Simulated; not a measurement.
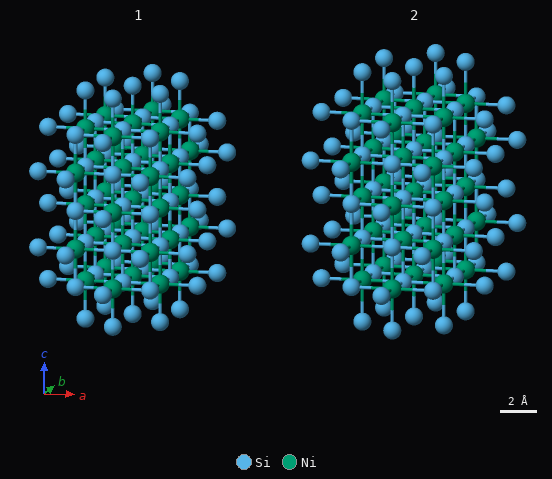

Two geometries of crystalline SiNi (a generated structure, set up in Fm-3m) (coarse preliminary run), drawn at one scale. One is the start of a relaxation, the other its converged end. A ball-and-stick model of the conventional cell (4 times the calculation's cell), repeated 1 × 2 × 2 with one cell outlined, seen slightly off an axis. Lengths and directions refer to the drawn axes.

All numbers below come from DFT PBE, scalar-relativistic, plane waves, PAW. (plane-wave cutoff 420 eV; k-point mesh 6 × 6 × 6; occupations gaussian; smearing width 0.1 eV; collinear spin; cell and atoms relaxed; force threshold 0.04 eV/Å; at most 70 steps)

Which of the two is the end point?

Structure 2 is the relaxed one. The atoms keep their places relative to the cell (all moves are under 0.005 Å). The drawn cell changes as follows: a = b = c 4.340 → 4.743 Å (+9.3 %); the volume changes by +30.6 %. Among the contacts that change: Ni–Si 2.170 → 2.372 Å. The space group stays Fm-3m (No. 225). The energy falls by 1.041 eV per cell of the calculation in 5 accepted moves (7 points after the start). All forces vanish by symmetry, so only the cell relaxes. The pressure goes from 67.88 to 0.15 GPa. At 2 points the geometry stayed and the basis and grid were re-selected for the new cell (energy shift of 16.6 meV per cell of the calculation at most each time). The program noted that the starting moments weren't kept. Cost: 14 s on 1 thread of Intel(R) Xeon(R) Platinum 8175M CPU @ 2.50GHz (Skylake/Cascade Lake) (shared host), peak memory 0.34 GiB.
